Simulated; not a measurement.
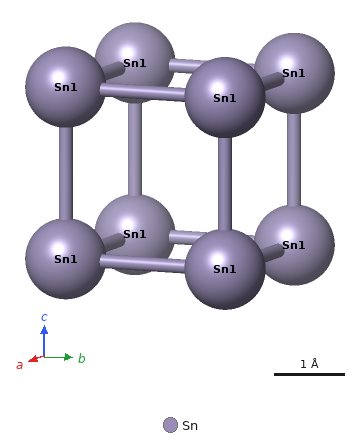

Fig. 1: The structure (ball-and-stick view of the cell of the calculation, seen slightly off an axis; atoms are numbered from 1 in the order of the input). An atom can appear more than once, as a periodic image. Near neighbours in the periodic cell (some may lie outside the picture): Sn has 6 Sn at 2.49 Å.

# Band-structure calculation of Sn

Sn (Pm-3m, 1 atom in the cell), computed with DFT, PBEsol, all-electron LAPW, scalar-relativistic, no spin polarisation.

Its volume is 0.55 times that of the source entry. It belongs to a series of runs on one base structure; here: volume scaled by 0.55, LAPW. Figures and captions count atoms from 1; the log counts them from 0 in places.

What the program printed:
```
Sn: projections on atomic orbitals take those of the free atom 1s2 2s2 2p6 3s2 3p6 3d10 4s2 4p6 4d10 5s2 5p2, of charge +0.00 (hamiltonian.pseudopotentials.projection_atoms)
LAPW: plane waves up to 9.479 Å⁻¹, error target 1.0e-3 eV per atom; small_component_spin mean_spin; Sn in spheres of 1.243 Å, 22 of its electrons in bands, Dirac shells [] (how accurate: hamiltonian.pseudopotentials.lapw.basis_error, Limitations)
Engine: dft, aarch64-unknown-linux-gnu
Pseudopotentials: kind: all_electron
Pseudopotential: Sn, LAPW, valence charge 22, lapw/all_electron/scalar/gaussian/Sn, Koelling and Harmon's equation, gaussian nucleus
Functional definition: PBEsol
  exchange = pbesol_x
  correlation = pbesol_c
Crystal: 1 atoms, lattice volume = 15.348 Å³
Basis set: ecut = 342.34218554292914 eV, 251 PW (Γ), exchange–correlation at level 2
Bands: 15, of which v1, the nominal top of the filled ones, is band 11 counted from 1 (10 counted from 0)
Symmetry: 48 space group operations
Space group: Pm-3m (ITA 221), of the structure as read, at distance tolerance 2.5e-5 Å
k-points: 120 of 2744
Non-local potential: Sn, projectors of the file, none
Initial density: superposition of atomic densities (chi_scale 0.1, normalization cell)
Initial wavefunctions: plane waves of lowest kinetic energy (no species holds an atomic orbital)
Functional: x = pbesol(κ = 0.804, μ = 0.12345679012345678), c = pbesol(β = 0.046)
iter 1 solved again at ethr=1.72e-4 eV; its pass at ethr=1.00e-1 eV (dr2=3.78e-2 eV) is discarded
SCF iter   1: F=—  HF=-168012.005930 eV  |F-HF|=—  |Δ(HF+E_count)|=         —  Δρ=2.17e-2  dr2=3.77e-2  ethr=1.72e-4  ⟨swp⟩=3.1  Hψ=13289  notcnv=0
preconditioner: auto → none  [metal: Δε(μ)=0.010 eV  Ē_g=26.962 eV  σ=0.100 eV  W_gap=0.03  n_scr=6 (ndim 8)  ℏωp=35.5 eV  f_vac=0.000  D(μ)=0.37/eV (n_scr^D=0)  sad-step TF]
SCF iter   2: F=—  HF=-168011.962720 eV  |F-HF|=—  |Δ(HF+E_count)|=   4.32e-2  Δρ=1.44e-2  dr2=2.34e-2  ethr=1.71e-4  ⟨swp⟩=2.0  Hψ=4902  notcnv=0
SCF iter   3: F=—  HF=-168011.958338 eV  |F-HF|=—  |Δ(HF+E_count)|=   4.38e-3  Δρ=5.51e-3  dr2=3.13e-3  ethr=1.06e-4  ⟨swp⟩=2.0  Hψ=4814  notcnv=0
iter 4 solved again at ethr=3.81e-8 eV; its pass at ethr=1.42e-5 eV (dr2=8.38e-6 eV) is discarded
SCF iter   4: F=—  HF=-168011.957836 eV  |F-HF|=—  |Δ(HF+E_count)|=   5.01e-4  Δρ=2.87e-4  dr2=8.36e-6  ethr=3.81e-8  ⟨swp⟩=2.3  Hψ=8491  notcnv=0
SCF iter   5: F=—  HF=-168011.957838 eV  |F-HF|=—  |Δ(HF+E_count)|=   1.50e-6  Δρ=5.75e-5  dr2=3.05e-7  ethr=3.80e-8  ⟨swp⟩=2.0  Hψ=4814  notcnv=0
SCF iter   6: F=-168011.957838 eV  HF=-168011.957838 eV  |F-HF|=3.20e-10  |Δ(HF+E_count)|=   1.41e-7  Δρ=1.18e-6  dr2=1.07e-10  ethr=1.39e-9  ⟨swp⟩=2.4  Hψ=4866  notcnv=0
SCF 1 converged in 6 iterations: F = -168011.957838 eV  dr2 = 1.07e-10
NSCF: frozen V_eff on 57 k-points
SCF converged after 6 iterations
Free energy (F): -168011.957838 eV
Harris-Foulkes:  -168011.957838 eV  (|F-HF|=3.20e-10)
Internal energy: -168011.946082 eV  (E = F + TS)
E sigma→0 (E₀):  -168011.951960 eV
Entropy (-TS):   -0.011756 eV (-11.756 meV/atom)
Fermi energy:    27.672804 eV
--- Per-component energies (eV) ---
  E_band       = -431.538684
  E_kinetic    = 176727.654244
  E_xc         = -4429.656263
  E_electrostatic = -340309.944063  (all electrons and nuclei)
  E_smearing   = -0.011756  (= −TS)
  E_closure    = 0.000000  (closes the sum)
  E_atoms      = -168010.797820  (free atoms, spherical and without spin; not in F)
  Σ components = -168011.957838   (vs F -168011.957838, Δ=0.00e0)
  Basis errors (estimates in eV, not in F): energy 3.2e-4 per atom: plane waves 3.0e-4 (1.6e-4 summed), levels above the bands 2.2e-30, relativity 1.7e-8, radial functions 9.4e-6, core shells 1.5e-6; eigenvalues (radial functions only) 4.3e-6; not estimated: angular momenta, meshes, grids; target (lapw.basis_error) 1.0e-3; muffin-tin radii Sn 1.243 Å
--- Forces (eV/Å), atoms counted from 1 ---
  atom   1  Sn     0.00000000     0.00000000     0.00000000
  max |Σ_I F_I| component: 2.36e-32 eV/Å
--- Stress (GPa, compression-positive) ---
      137.593263       0.000000      -0.000000
        0.000000     137.593263       0.000000
       -0.000000       0.000000     137.593263
  P = ⅓ Tr σ = 137.5933 GPa (1375.933 kbar)
--- Band table (eV; the first three rows and the last of 120) ---
  k-point 0: bands = ["-102.9954", "-58.7984", "-58.7984", "-58.7984", "3.1889", "3.1889", "5.2850", "5.2850", "5.2850", "10.2968", "34.8255", "34.8255", "34.8255", "39.3787", "39.3787"]
  k-point 1: bands = ["-102.9948", "-58.8049", "-58.7979", "-58.7979", "3.1963", "3.2561", "5.2542", "5.2542", "5.2875", "10.4356", "33.2705", "35.0044", "35.0044", "39.3754", "40.2969"]
  k-point 2: bands = ["-102.9933", "-58.8230", "-58.7966", "-58.7966", "3.2169", "3.4425", "5.1686", "5.1686", "5.2948", "10.8583", "30.5367", "35.5285", "35.5285", "39.3651", "40.9443"]
  k-point 119: bands = ["-102.9621", "-58.9056", "-58.9056", "-58.9056", "3.8906", "3.8906", "3.8906", "5.8869", "5.8869", "27.3885", "27.3885", "27.3885", "32.3526", "33.9707", "33.9707"]
--- Löwdin populations: 1 site ---
  site symbol       q [e]
     0     Sn     49.9636
  spilling = 0.000728 (of n_electrons = 50.000000)
```

File populations.tsv:
```
# site	symbol	l	j	q
# orbitals = lowdin
# n_electrons = 50.000000
# spilling = 0.000728
# projection_atom_Sn: 1s2 2s2 2p6 3s2 3p6 3d10 4s2 4p6 4d10 5s2 5p2
0	Sn	0_1S	-	1.999996
0	Sn	0_2S	-	1.999819
0	Sn	0_3S	-	1.997242
0	Sn	0_4S	-	1.964890
0	Sn	0_5S	-	1.211077
0	Sn	1_2P	-	5.999998
0	Sn	1_3P	-	5.999776
0	Sn	1_4P	-	5.979125
0	Sn	1_5P	-	2.840865
0	Sn	2_3D	-	9.999994
0	Sn	2_4D	-	9.970800
```

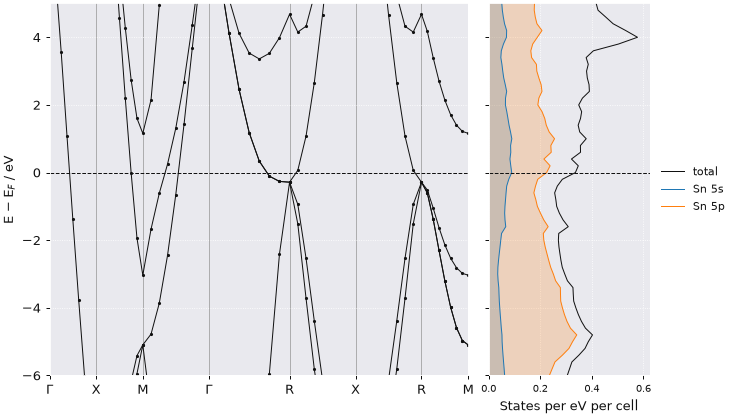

Fig. 2: Band structure along Γ–X–M–Γ–R–X–R–M and density of states (projected on atomic shells), with energies from the Fermi level. Bands cross the Fermi level: a metal at this level of theory.

This output came from the following input.

The input:
```yaml
crystal:
  lattice:
    - [2.4851496351, 0.0, 0.0]
    - [0.0, 2.4851496351, 0.0]
    - [0.0, 0.0, 2.4851496351]
  atoms:
    - { symbol: Sn, position: [0.0, 0.0, 0.0] }
kpoints:
  mp_grid: { grid: [14, 14, 14] }
  band_path:
    path:
      - [0.0, 0.0, 0.0]
      - [0.0, 0.5, 0.0]
      - [0.5, 0.5, 0.0]
      - [0.0, 0.0, 0.0]
      - [0.5, 0.5, 0.5]
      - [0.0, 0.5, 0.0]
      - [0.5, 0.5, 0.5]
      - [0.5, 0.5, 0.0]
    npoints: 8
scf:
  occupations: { method: fermi_dirac, width: 0.1 }
hamiltonian:
  xc: pbesol
  pseudopotentials: { kind: all_electron, lapw: { basis_error: 0.001 } }
output:
  forces: true
  stress: true
  eigenvalues: true
  populations: true
  dos: { projected: true, de: 0.2, e_range: [-14, 8] }
```

Command:
```bash
dft run input.yaml --threads 1 --pin off --max-ram 2048MiB --backend cpu --events-out ev --progress --plain --runs-dir out
```

Summary:

```tsv
quantity	value
outcome	converged
space group (tolerance 0.01 Å)	Pm-3m (221)
electrons in bands	22
free energy	−168011.9578 eV
Fermi energy	27.673 eV
pressure	137.59 GPa
electronic character	metal
largest force (length of the vector)	under 0.001 eV/Å
hardware	1 thread of Arm Neoverse V1, 24 GiB of memory available, shared host
wall time	14 s
peak memory	0.32 GiB
```

Notes:

The cell is under a pressure of 138 GPa at this level, so it is not at its volume of zero pressure.
